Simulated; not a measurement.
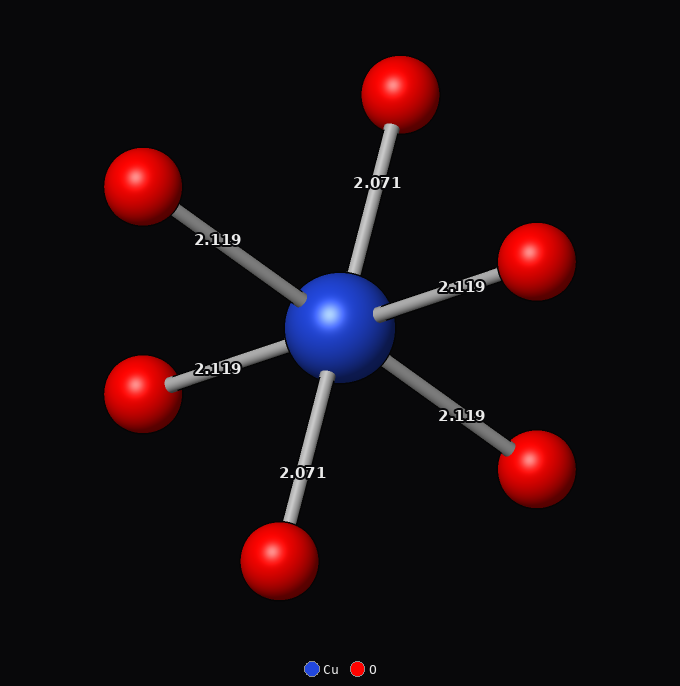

The surroundings of site Cu1 (at 0.000, 0.000, 0.000) in CuO (I4/mmm), with bond lengths in Å.

Source of the atomic positions: coordinates from a relaxation with the program, DFT, PAW plane waves, r2scan; the starting structure was generated, so it need not be a known form of this composition.

```
Cu O
1.0
     2.99733    0.00000    0.00000
     0.00000    2.99733    0.00000
     0.00000    0.00000    4.14162
Cu O
2 2
Direct
  0.00000 0.00000 0.00000
  0.50000 0.50000 0.50000
  0.00000 0.00000 0.50000
  0.50000 0.50000 0.00000
```

Bond valence s = exp((R0 − d)/b), R0 fitted to published crystal structures with b = 0.37 Å; R0 in Å: Cu+–O 1.566; Cu2+–O 1.664.

Q: Which oxidation state of Cu do these bonds support?

A: With the Cu+ parameters the computed sum is 2 × 0.255 + 4 × 0.224 = 1.41. With the Cu2+ parameters the computed sum is 2 × 0.333 + 4 × 0.292 = 1.84. The sum matches its own assumption best for Cu2+, which also balances the formula's charge.

Q: And over the whole structure?

A:
```json
{"site": "Cu1", "x, y, z": "0.000, 0.000, 0.000", "formal valence": "+2", "bond-valence sum": "1.88", "difference": "-0.12"}
{"site": "O1", "x, y, z": "0.000, 0.000, 0.500", "formal valence": "−2", "bond-valence sum": "1.88", "difference": "-0.12"}
```

These sums include all anions within 5 Å. The global instability index (root mean square of the differences over all atoms) is 0.12 v.u.: moderate strain, common in real structures.

Cost: the run behind this (4 atoms in its input) needed 55 s of wall time on 2 threads (processor not recorded). Launch command: `dft run input.yaml --threads 2 --pin off --max-ram 4096MiB --backend cpu --events-out ev --progress --plain --runs-dir out`. The program was a development build.
